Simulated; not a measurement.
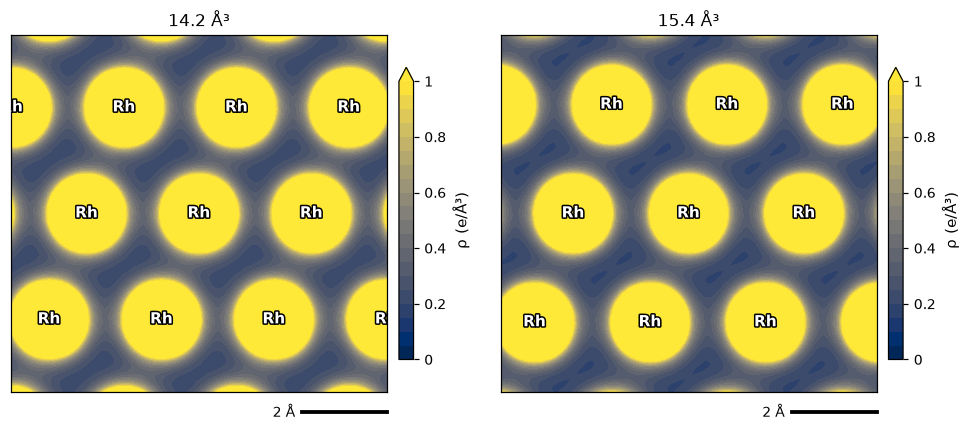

Rh. The valence pseudo-density of cells scaled evenly to different volumes (given per atom above each panel), on the (011̄) plane of each (indices in the axes of the cell below), at one length scale and on one colour scale.

A generated structure, not necessarily the stable one; computed without spin polarisation.

The calculation used DFT, RPBE, plane waves (420 eV) with PAW, scalar-relativistic.

The largest cell:

```yaml
crystal:
  lattice:
    - [-1.56666, 1.56666, 1.56666]
    - [1.56666, -1.56666, 1.56666]
    - [1.56666, 1.56666, -1.56666]
  atoms:
    - { symbol: Rh, position: [0.00000, 0.00000, 0.00000] }
```

| volume (Å³/atom) | Rh–Rh contact in the plane (Å) | ρ at its midpoint (e/Å³) | pressure (GPa) | 
| --- | --- | --- | --- |
| 14.20 | 2.642 | 0.375 | 9.7 | 
| 14.79 | 2.678 | ? | ? | 
| 15.38 | 2.714 | 0.328 | −7.5 | 

Question: What values belong in the row with question marks?

Answer: Over the known rows ln ρ falls by 1.86 per Å of Rh–Rh distance (the line through the two), which gives 0.351 e/Å³ at 2.678 Å; the calculation gives 0.352 e/Å³. For the pressure, a straight line in volume between the neighbouring rows gives 1.1 GPa; the calculation gives 0.0, lower because pressure rises ever faster on compression.

Run times: 3 timed runs behind this (RPBE equation of state) needed 0.98 to 1.5 s of wall time each, on 2 threads (processor not recorded). The program was a development build.
